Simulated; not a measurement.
# Run report: GeSi, density-of-states calculation

System: GeSi (P1, 20 atoms in the cell).
Method: DFT PBE, scalar-relativistic, plane waves, PAW, no spin polarisation.

The structure was built on a prototype by a generator; it need not be a known phase. It belongs to a series of runs on one base structure; here: elements placed on the diamond lattice at random, relaxed. Figures and captions count atoms from 1; the log counts them from 0 in places.

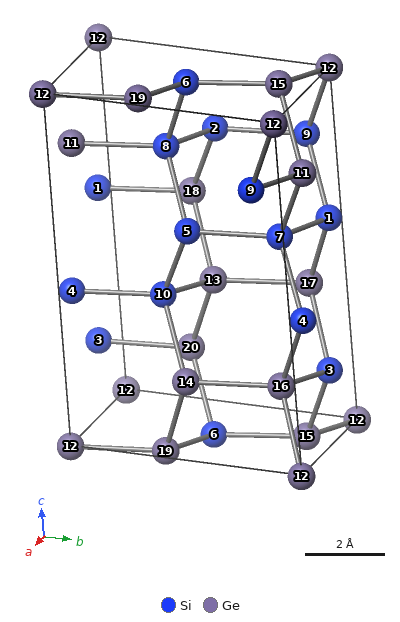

**Figure 1.** The structure (ball-and-stick view of the cell of the calculation, seen slightly off an axis; atoms are numbered from 1 in the order of the input).

### Input file
```yaml
crystal:
  lattice:
    - [2.803132, 2.804517, 5.593772]
    - [-2.8055, -2.804991, 5.595222]
    - [8.398196, -5.595454, 2.795699]
  atoms:
    - { symbol: Si, position: [0.2024610336, 0.9971136624, 0.602659146] }
    - { symbol: Si, position: [0.1031270238, 0.5046209584, 0.799080849] }
    - { symbol: Si, position: [0.3970616787, 0.9988890993, 0.2007109154] }
    - { symbol: Si, position: [0.7921730456, 0.0038436876, 0.405606771] }
    - { symbol: Si, position: [0.6941937475, 0.5034631465, 0.6012372099] }
    - { symbol: Si, position: [0.5004157193, 0.4980407283, 0.9930119593] }
    - { symbol: Si, position: [0.5729770524, 0.8727986417, 0.5977134635] }
    - { symbol: Si, position: [0.4725925596, 0.38080894, 0.7968432443] }
    - { symbol: Si, position: [0.9807779146, 0.8709900551, 0.7950598085] }
    - { symbol: Si, position: [0.6744722956, 0.3705274899, 0.4072628888] }
    - { symbol: Ge, position: [0.6046280872, 0.0030163899, 0.7944650192] }
    - { symbol: Ge, position: [0.9986502594, 0.9978953387, 0.9963850629] }
    - { symbol: Ge, position: [0.3040037977, 0.497576471, 0.4003660061] }
    - { symbol: Ge, position: [0.8938438356, 0.4971416622, 0.2053526485] }
    - { symbol: Ge, position: [0.3786706082, 0.8709382432, 4.41876e-05] }
    - { symbol: Ge, position: [0.7674198157, 0.8793426511, 0.2051735074] }
    - { symbol: Ge, position: [0.1696156746, 0.8805223314, 0.4023305099] }
    - { symbol: Ge, position: [0.0697871636, 0.3725229072, 0.6043630867] }
    - { symbol: Ge, position: [0.872228638, 0.3794758697, 0.9961481231] }
    - { symbol: Ge, position: [0.2810423363, 0.3708406697, 0.1945397647] }
basis:
  ecutwfc: 420
kpoints:
  mp_grid: { grid: [6, 5, 4] }
hamiltonian:
  xc: pbe
scf:
  occupations: { method: gaussian, width: 0.02 }
  n_extra_bands: 10
output:
  forces: true
  stress: true
  eigenvalues: true
  populations: true
  dos:
    method: { smearing: { sigma: 0.1, scheme: gaussian } }
    projected: true
    de: 0.02
  write_density: true
  write_potential: true
  elf: true
  volumetric_format: npy
```

Run as:
```bash
dft run input.yaml --threads 4 --pin off --max-ram 9216MiB --backend cpu --events-out ev --progress --plain --runs-dir out
```

### The program's output
```
scf.n_extra_bands = 10 over 90 filled bands (N_el = 180.0): the run solves 100 bands
Engine: dft, x86_64-unknown-linux-gnu
Pseudopotentials: kind: paw
Pseudopotential: Si, paw, valence charge 4, recommended cutoff 420 eV (normal), Si.paw
Pseudopotential: Ge, paw, valence charge 14, recommended cutoff 420 eV (normal), Ge.paw
Functional definition: PBE
  parameter kappa = 0.804
  parameter beta = 0.06672455060314922
  exchange = pbe_x(kappa = kappa, mu = beta*pi^2/3)
  correlation = pbe_c(beta = beta)
Crystal: 20 atoms, lattice volume = 439.141 Å³
Basis set: ecut = 420 eV, 8597 PW (Γ), exchange–correlation on 96×96×144 points (8 copies of the dense FFT grid, shifted against one another)
Bands: 100, of which v1, the nominal top of the filled ones, is band 90 counted from 1 (89 counted from 0)
Symmetry: 1 space group operations
Space group: P1 (ITA 1), of the structure as read, at distance tolerance 7.6e-5 Å
k-points: 62 of 120 (time reversal used)
Non-local potential: Si, projectors of the file, l = 0: 2, l = 1: 2, l = 2: 2
Non-local potential: Ge, projectors of the file, l = 0: 2, l = 1: 2, l = 2: 3, l = 3: 1
PAW form: soft (Blöchl's): semilocal exchange-correlation on the pseudo side does not see the compensation charge
PAW one-centre angular grid: Si, 110 points (default); XC on 64 Gauss nodes
PAW one-centre angular grid: Ge, 590 points (default); XC on 64 Gauss nodes
Initial density: superposition of atomic densities (neutral atoms: chi_scale 0, normalization atom), corrected by the library's trained network
Initial wavefunctions: pseudopotential atomic-orbital guess
Functional: x = pbe(κ = 0.804, μ = 0.2195149727645171), c = pbe(β = 0.06672455060314922)
SCF iter   1: F=—  HF=-49307.629925 eV  |F-HF|=—  |Δ(HF+E_count)|=         —  Δρ=1.43e-3  dr2=1.22e-2  ethr=1.77e-3  ⟨swp⟩=6.9  Hψ=25229  notcnv=0  defer=3
preconditioner: auto → Resta (q_TF=auto, 2.351 Å⁻¹)  ε∞=5.9  [insulator: Δε(μ)=0.605 eV  Ē_g=7.130 eV  σ=0.020 eV  W_gap=1.00  n_scr=100 (ndim 8)  ℏωp=15.8 eV  f_vac=0.007  D(μ)=0.00/eV (n_scr^D=0)  ε∞_Penn≈5.9]
SCF iter   2: F=—  HF=-49307.625364 eV  |F-HF|=—  |Δ(HF+E_count)|=   4.56e-3  Δρ=9.36e-4  dr2=4.86e-3  ethr=6.76e-6  ⟨swp⟩=2.1  Hψ=13300  notcnv=0  defer=150
SCF iter   3: F=—  HF=-49307.624969 eV  |F-HF|=—  |Δ(HF+E_count)|=   3.95e-4  Δρ=3.97e-4  dr2=9.02e-4  ethr=2.70e-6  ⟨swp⟩=2.0  Hψ=11550  notcnv=0  defer=150
SCF iter   4: F=—  HF=-49307.625016 eV  |F-HF|=—  |Δ(HF+E_count)|=   4.74e-5  Δρ=1.59e-4  dr2=1.50e-4  ethr=5.01e-7  ⟨swp⟩=3.0  Hψ=11364  notcnv=0  defer=150
SCF iter   5: F=—  HF=-49307.625030 eV  |F-HF|=—  |Δ(HF+E_count)|=   1.40e-5  Δρ=3.82e-5  dr2=1.00e-5  ethr=8.36e-8  ⟨swp⟩=2.0  Hψ=11550  notcnv=0  defer=150
SCF iter   6: F=—  HF=-49307.625036 eV  |F-HF|=—  |Δ(HF+E_count)|=   5.51e-6  Δρ=1.99e-5  dr2=1.46e-6  ethr=5.58e-9  ⟨swp⟩=2.0  Hψ=11550  notcnv=0  defer=150
SCF iter   7: F=—  HF=-49307.625035 eV  |F-HF|=—  |Δ(HF+E_count)|=   2.67e-7  Δρ=7.58e-6  dr2=1.85e-7  ethr=8.13e-10  ⟨swp⟩=2.0  Hψ=11536  notcnv=0  defer=150
SCF iter   8: F=-49307.625036 eV  HF=-49307.625036 eV  |F-HF|=4.69e-9  |Δ(HF+E_count)|=   2.45e-7  Δρ=1.86e-6  dr2=1.58e-8  ethr=5.56e-11  ⟨swp⟩=14.3  Hψ=45819  notcnv=0
SCF 1 converged in 8 iterations: F = -49307.625036 eV  dr2 = 1.58e-8
  greatest PAW one-centre occupation: 0.998 electrons in one spin orbital (limit 2), on the Ge atom at site 12 (counted from 0), in its partial waves of l = 2
```

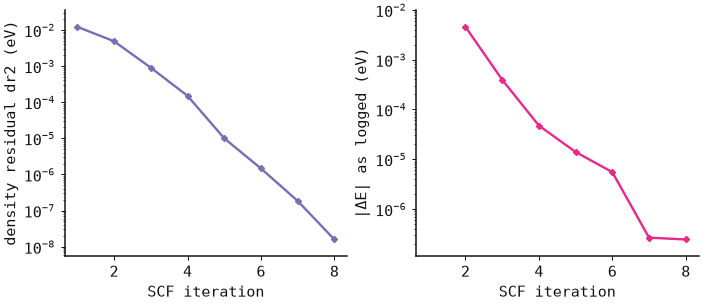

**Figure 2.** Convergence of the self-consistent field: density residual dr2 and size of the energy change against the SCF iteration. The residual falls at every step.

```
SCF converged after 8 iterations
Free energy (F): -49307.625036 eV
Harris-Foulkes:  -49307.625036 eV  (|F-HF|=4.69e-9)
Internal energy: -49307.625036 eV  (E = F + TS)
E sigma→0 (E₀):  -49307.625036 eV
Fermi energy:    7.434202 eV
--- Per-component energies (eV) ---
  E_band       = -1574.309716
  E_kinetic    = 1510.035444
  E_local      = -29210.748419  (includes V_loc(G=0)·N_el)
  E_nonlocal   = 4444.577164
  E_hartree    = 12974.129695
  E_xc         = -1303.924137
  E_vxc        = -1108.789638  (∫ρ·V_xc dr)
  E_paw        = -25327.868740  (= ΣΔE_a)
  E_vpaw       = -3157.660964  (= ΣTr[D̂ρ^β])
  E_aug_tail   = 0.003189  (compensation charges beyond the density's cutoff)
  E_ewald      = -12393.829231
  E_smearing   = -0.000000  (= −TS)
  E_closure    = 0.000000  (closes the sum)
  Σ components = -49307.625036   (vs F -49307.625036, Δ=0.00e0)
--- Forces (eV/Å), atoms counted from 1 ---
  atom   1  Si     0.01518685     0.00816284    -0.00433008
  atom   2  Si     0.01214236     0.00445826    -0.00307443
  atom   3  Si     0.01519682     0.00059894    -0.00908665
  atom   4  Si     0.00833995    -0.00211558    -0.00390911
  atom   5  Si     0.00800521    -0.00414102    -0.00086540
  atom   6  Si     0.00885545     0.00250577    -0.00774944
  atom   7  Si    -0.01188013    -0.00221263     0.00398083
  atom   8  Si    -0.01539381    -0.00322920     0.00114504
  atom   9  Si    -0.00891829     0.00276637     0.00412759
  atom  10  Si    -0.00703787    -0.00469301     0.00409723
  atom  11  Ge     0.01395770     0.00669788    -0.00429452
  atom  12  Ge     0.00945029     0.00898516    -0.00866611
  atom  13  Ge     0.01650117     0.00857544    -0.01424818
  atom  14  Ge     0.00909241     0.00884165    -0.01061110
  atom  15  Ge    -0.01028593    -0.00180516     0.00810760
  atom  16  Ge    -0.01508364    -0.00546976     0.00844990
  atom  17  Ge    -0.01121522    -0.01236065     0.00409313
  atom  18  Ge    -0.01703882    -0.00310191     0.00551689
  atom  19  Ge    -0.01153165    -0.00929753     0.01426783
  atom  20  Ge    -0.00834316    -0.00316514     0.01305266
  max |Σ_I F_I| component: 3.67e-6 eV/Å
--- Stress (GPa, compression-positive) ---
        0.040481      -0.113929       0.030532
       -0.113929       0.028918      -0.024023
        0.030532      -0.024023       0.154096
  P = ⅓ Tr σ = 0.0745 GPa (0.745 kbar)
--- Band table (eV; the first three rows and the last of 62) ---
  k-point 0: bands = ["-17.3901", "-17.3881", "-17.3771", "-17.3727", "-17.3575", "-17.3568", "-17.3413", "-17.3169", "-17.3072", "-17.3028", "-17.2868", "-17.2863", "-17.2843", "-17.2807", "-17.2776", "-17.2747", "-17.2699", "-17.2551", "-17.2442", "-17.2413", "-17.2277", "-17.2259", "-17.2206", "-17.2169", "-17.2161", "-17.2134", "-17.2116", "-17.2108", "-17.2075", "-17.2066", "-17.2053", "-17.2046", "-17.2019", "-17.1907", "-17.1894", "-17.1782", "-17.1748", "-17.1701", "-17.1678", "-17.1658", "-17.1612", "-17.1582", "-17.1550", "-17.1437", "-17.1297", "-17.1260", "-17.1185", "-17.1080", "-17.0933", "-17.0919", "-5.0606", "-3.8265", "-3.7740", "-2.9547", "-2.6690", "-2.5152", "-1.7336", "-1.6445", "-1.4925", "-1.2620", "-0.8734", "-0.7384", "-0.4130", "-0.3328", "-0.0904", "0.0726", "0.2138", "2.1762", "2.2492", "3.0511", "3.0795", "3.1626", "3.2182", "3.9152", "3.9401", "4.0325", "4.0957", "4.1627", "4.1907", "4.3953", "4.5898", "5.2234", "5.3073", "5.8546", "5.8649", "6.1693", "6.2423", "7.1069", "7.1187", "7.1300", "7.7843", "8.0412", "8.2842", "8.4400", "9.2535", "9.3624", "9.4965", "9.5995", "9.6366", "9.7112"]
  k-point 1: bands = ["-17.3901", "-17.3881", "-17.3771", "-17.3726", "-17.3574", "-17.3568", "-17.3414", "-17.3169", "-17.3072", "-17.3028", "-17.2868", "-17.2864", "-17.2841", "-17.2807", "-17.2777", "-17.2747", "-17.2700", "-17.2552", "-17.2442", "-17.2413", "-17.2275", "-17.2257", "-17.2207", "-17.2169", "-17.2162", "-17.2134", "-17.2115", "-17.2106", "-17.2076", "-17.2066", "-17.2054", "-17.2046", "-17.2019", "-17.1908", "-17.1895", "-17.1783", "-17.1748", "-17.1701", "-17.1678", "-17.1658", "-17.1613", "-17.1583", "-17.1549", "-17.1437", "-17.1296", "-17.1260", "-17.1185", "-17.1079", "-17.0933", "-17.0920", "-4.9812", "-4.3269", "-3.1977", "-2.8885", "-2.8030", "-2.2381", "-2.1488", "-1.8295", "-1.2513", "-1.1616", "-1.0664", "-0.7785", "-0.3976", "-0.1245", "-0.0250", "0.0518", "0.2147", "1.2316", "2.8441", "3.2473", "3.2790", "3.3598", "3.3709", "3.3938", "3.4815", "3.8504", "4.2599", "4.6194", "4.6382", "4.8451", "4.9922", "5.0940", "5.2197", "5.6346", "5.7308", "5.7822", "6.1337", "6.5876", "6.7667", "7.0918", "7.8731", "8.3032", "8.4790", "8.6011", "8.7800", "9.0278", "9.3333", "9.4831", "9.6617", "9.7756"]
  k-point 2: bands = ["-17.3901", "-17.3882", "-17.3772", "-17.3726", "-17.3572", "-17.3568", "-17.3414", "-17.3169", "-17.3072", "-17.3028", "-17.2869", "-17.2864", "-17.2840", "-17.2806", "-17.2777", "-17.2747", "-17.2701", "-17.2553", "-17.2443", "-17.2413", "-17.2273", "-17.2254", "-17.2207", "-17.2168", "-17.2163", "-17.2134", "-17.2115", "-17.2104", "-17.2077", "-17.2066", "-17.2056", "-17.2046", "-17.2019", "-17.1909", "-17.1897", "-17.1785", "-17.1748", "-17.1700", "-17.1677", "-17.1657", "-17.1613", "-17.1584", "-17.1549", "-17.1438", "-17.1295", "-17.1260", "-17.1185", "-17.1079", "-17.0934", "-17.0920", "-4.7992", "-4.6614", "-2.9990", "-2.7057", "-2.5771", "-2.4180", "-2.3779", "-1.6784", "-1.6678", "-1.2199", "-1.0274", "-0.4388", "-0.4004", "-0.1902", "0.0534", "0.1455", "0.4264", "0.5056", "2.9603", "2.9629", "3.0803", "3.0921", "3.9034", "3.9072", "4.0228", "4.0971", "4.2376", "4.2518", "4.6075", "4.8614", "5.1716", "5.2394", "5.2673", "5.3593", "5.8229", "5.8603", "5.9749", "6.0074", "6.7723", "7.0320", "7.7747", "7.8397", "7.8774", "8.9124", "8.9409", "9.2452", "9.2868", "9.4790", "9.5460", "9.8314"]
  k-point 61: bands = ["-17.3880", "-17.3862", "-17.3734", "-17.3719", "-17.3664", "-17.3504", "-17.3414", "-17.3194", "-17.3134", "-17.3093", "-17.2866", "-17.2849", "-17.2821", "-17.2813", "-17.2771", "-17.2747", "-17.2677", "-17.2570", "-17.2439", "-17.2411", "-17.2265", "-17.2247", "-17.2193", "-17.2179", "-17.2169", "-17.2150", "-17.2136", "-17.2118", "-17.2095", "-17.2067", "-17.2038", "-17.2028", "-17.1973", "-17.1910", "-17.1847", "-17.1780", "-17.1756", "-17.1707", "-17.1683", "-17.1666", "-17.1596", "-17.1551", "-17.1534", "-17.1460", "-17.1333", "-17.1207", "-17.1180", "-17.1094", "-17.0970", "-17.0929", "-3.9975", "-3.9045", "-3.7854", "-3.4979", "-2.9897", "-2.9027", "-2.5352", "-2.3832", "-2.1707", "-2.0988", "-0.0697", "-0.0473", "0.0917", "0.1717", "0.5016", "0.5652", "1.6468", "2.1879", "2.3202", "2.6062", "3.3557", "3.4983", "3.8088", "4.1941", "4.2015", "4.3380", "4.3498", "4.4448", "4.4715", "4.9157", "4.9839", "5.0425", "5.1391", "5.1594", "5.1702", "5.6966", "5.7254", "5.7673", "5.9075", "6.0131", "7.7806", "7.8301", "8.1171", "8.3412", "8.4450", "8.5371", "8.6196", "9.2011", "9.2963", "9.5381"]
--- Löwdin populations: 20 sites ---
  site symbol       q [e]
     0     Si      3.9336
     1     Si      3.9363
     2     Si      3.8988
     3     Si      3.9339
     4     Si      3.9498
     5     Si      3.9176
     6     Si      3.9514
     7     Si      3.9499
     8     Si      3.9349
     9     Si      3.9366
    10     Ge     14.0231
    11     Ge     13.9907
    12     Ge     13.9886
    13     Ge     13.9893
    14     Ge     14.0104
    15     Ge     14.0110
    16     Ge     14.0280
    17     Ge     14.0261
    18     Ge     14.0106
    19     Ge     14.0127
  spilling = 0.003148 (of n_electrons = 180.000000)
```

### File populations.tsv
```
# site	symbol	l	j	q
# orbitals = lowdin
# n_electrons = 180.000000
# spilling = 0.003148
0	Si	0_3S	-	1.217682
0	Si	1_3P	-	2.715895
1	Si	0_3S	-	1.217374
1	Si	1_3P	-	2.718916
2	Si	0_3S	-	1.222942
2	Si	1_3P	-	2.675871
3	Si	0_3S	-	1.216970
3	Si	1_3P	-	2.716890
4	Si	0_3S	-	1.215517
4	Si	1_3P	-	2.734324
5	Si	0_3S	-	1.218696
5	Si	1_3P	-	2.698899
6	Si	0_3S	-	1.214164
6	Si	1_3P	-	2.737250
7	Si	0_3S	-	1.214194
7	Si	1_3P	-	2.735720
8	Si	0_3S	-	1.215892
8	Si	1_3P	-	2.718969
9	Si	0_3S	-	1.215612
9	Si	1_3P	-	2.720950
10	Ge	0_4S	-	1.324476
10	Ge	1_4P	-	2.702442
10	Ge	2_3D	-	9.996222
11	Ge	0_4S	-	1.329144
11	Ge	1_4P	-	2.665131
11	Ge	2_3D	-	9.996424
12	Ge	0_4S	-	1.332111
12	Ge	1_4P	-	2.660010
12	Ge	2_3D	-	9.996485
13	Ge	0_4S	-	1.330444
13	Ge	1_4P	-	2.662364
13	Ge	2_3D	-	9.996453
14	Ge	0_4S	-	1.321090
14	Ge	1_4P	-	2.693155
14	Ge	2_3D	-	9.996186
15	Ge	0_4S	-	1.322135
15	Ge	1_4P	-	2.692718
15	Ge	2_3D	-	9.996189
16	Ge	0_4S	-	1.317784
16	Ge	1_4P	-	2.714206
16	Ge	2_3D	-	9.996048
17	Ge	0_4S	-	1.320468
17	Ge	1_4P	-	2.709546
17	Ge	2_3D	-	9.996123
18	Ge	0_4S	-	1.322197
18	Ge	1_4P	-	2.692172
18	Ge	2_3D	-	9.996198
19	Ge	0_4S	-	1.320600
19	Ge	1_4P	-	2.695901
19	Ge	2_3D	-	9.996151
```

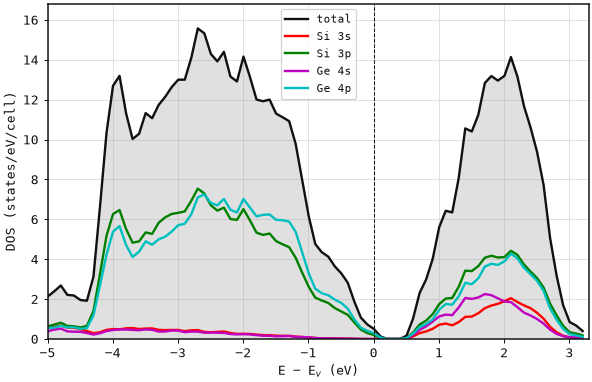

**Figure 3.** Density of states (projected on Löwdin-orthogonalised atomic shells), with energies from the valence-band top. There is a gap of 0.61 eV on the k-point mesh.

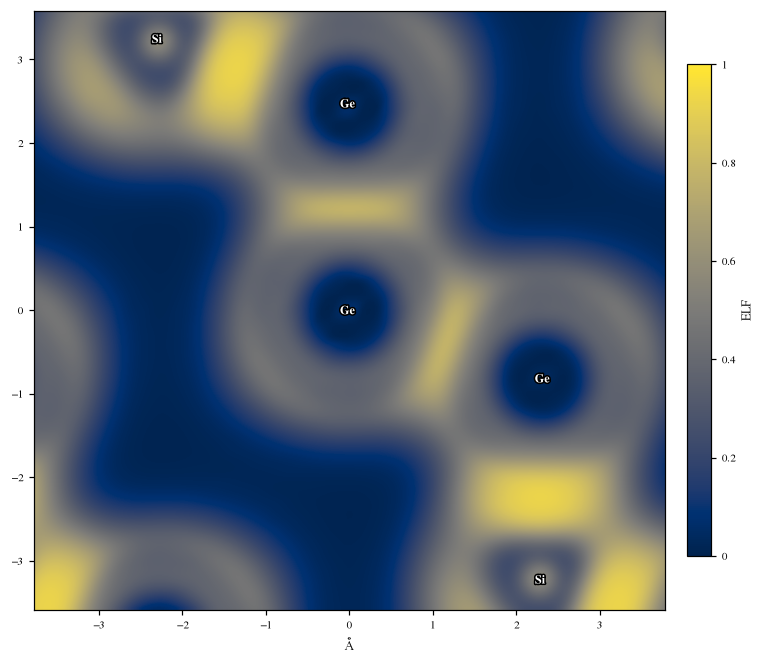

**Figure 4.** Electron localisation function on the (001) plane of the conventional cell. Si–Ge (2.41 Å): the ELF peaks at about 0.90 between the atoms, as expected for localised, shared-pair bonding. Ge–Ge (2.47 Å): the ELF peaks at about 0.80 between the atoms (a covalent bond). In a PAW calculation such maps are meaningful between the atoms, not at the nuclei.

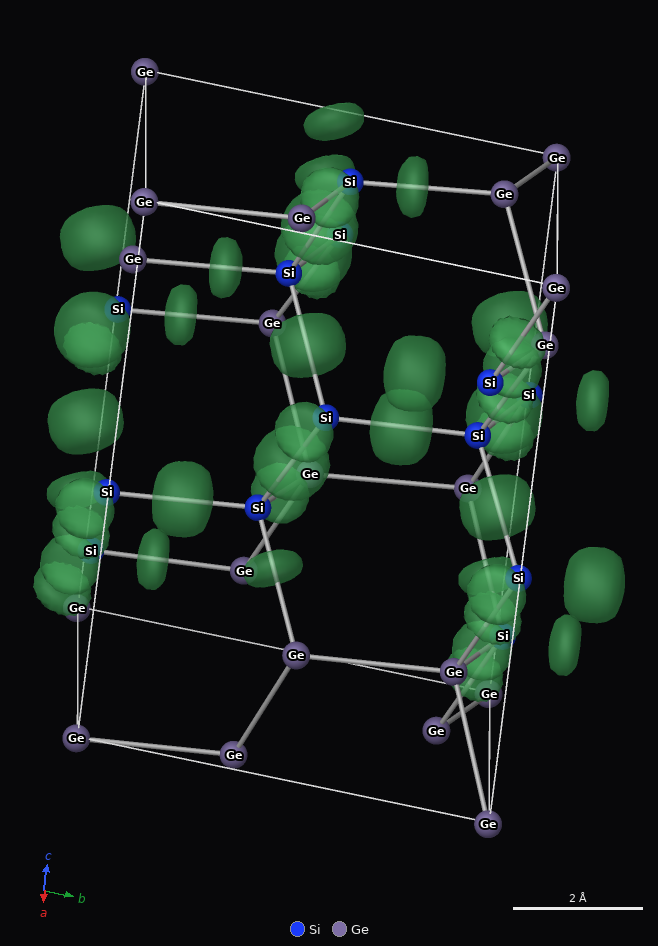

**Figure 5.** Isosurface of the electron localisation function at 0.85 (green), seen at an oblique angle. Only the valence region is drawn (cores and ρ < 0.01 e/Å³ removed). Sticks mark near contacts. The outline is the cell set on symmetry axes. Profiles from the grid: Si–Si (2.37 Å): the ELF peaks at about 0.95 between the atoms, which marks a covalent bond.

### Summary

```tsv
quantity	value
outcome	converged
space group (tolerance 0.01 Å)	P1 (1)
electrons treated	180
free energy	−49307.6250 eV
Fermi energy	7.434 eV
gap on the k-point mesh	0.61 eV
pressure	0.07 GPa
largest force (length of the vector)	0.023 eV/Å
hardware	4 threads of Intel Xeon (Granite Rapids), 32 GiB of memory available, shared host
wall time	56 s (CPU time 3.7 min)
peak memory	2.4 GiB
```
